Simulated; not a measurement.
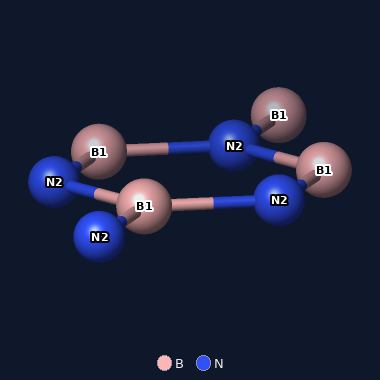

The system is a two-dimensional sheet of BN of the honeycomb type (2 atoms in the cell); the picture shows the reference structure. 
- The lattice constant and the buckling of a sheet are varied, nothing relaxed.
- The first coordinate is: lattice constant a of the sheet (both vectors scaled alike); the second: buckling: height of B1 above N2.
- Grid: 8 × 8 points.
- Points are written as (first, second).
- All energies are given in meV/atom relative to the lowest grid point.
- These are results of DFT r2SCAN, scalar-relativistic, plane waves, PAW, not measurements. Settings: cutoff 500 eV, k-mesh 12×12×1, gaussian smearing 0.02 eV, no spin polarisation.

Its coordinates:

```yaml
crystal:
  lattice:
    - [2.50500, 0.00000, 0.00000]
    - [-1.25250, 2.16939, 0.00000]
    - [0.00000, 0.00000, 28.00000]
  atoms:
    - { symbol: B, position: [0.33333, 0.66667, 0.50000] }
    - { symbol: N, position: [0.66667, 0.33333, 0.50000] }
```

Range: lattice constant a of the sheet (both vectors scaled alike) from 2.313 to 2.650 Å; buckling: height of B1 above N2 from 0.000 to 1.000 Å.

Question: What will the energy surface look like?

Answer: The lowest grid point is at (2.505 Å, 0.000 Å). It lies on the edge of the map, which is a mirror line here (the flat sheet). The highest grid point, (2.650 Å, 1.000 Å), lies 3500 meV/atom above the lowest.

```
second ↓, first →  2.313  2.361  2.409  2.457  2.505  2.554  2.602  2.650
            1.000   3280   3267   3274   3294   3330   3375   3431   3500
            0.857   2773   2714   2687   2677   2689   2711   2746   2798
            0.714   2201   2090   2015   1970   1952   1960   1995   2052
            0.571   1570   1422   1324   1271   1257   1277   1327   1402
            0.429   1045    883    778    722    711    737    797    884
            0.286    690    509    392    330    316    344    408    503
            0.143    490    294    166     97     79    107    173    271
            0.000    426    224     91     19      0     27     94    193
```

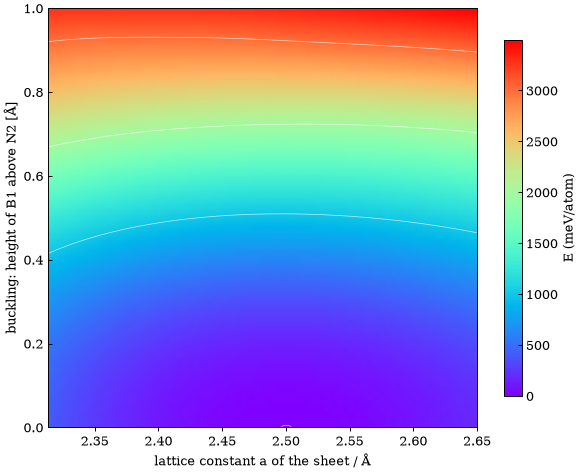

The picture shows a smooth colour map with a few white contour lines. Between grid points the surface is interpolated.

Time for the 64 points that were run: 3.1 min on 4 threads of Arm Neoverse V1 (shared host).
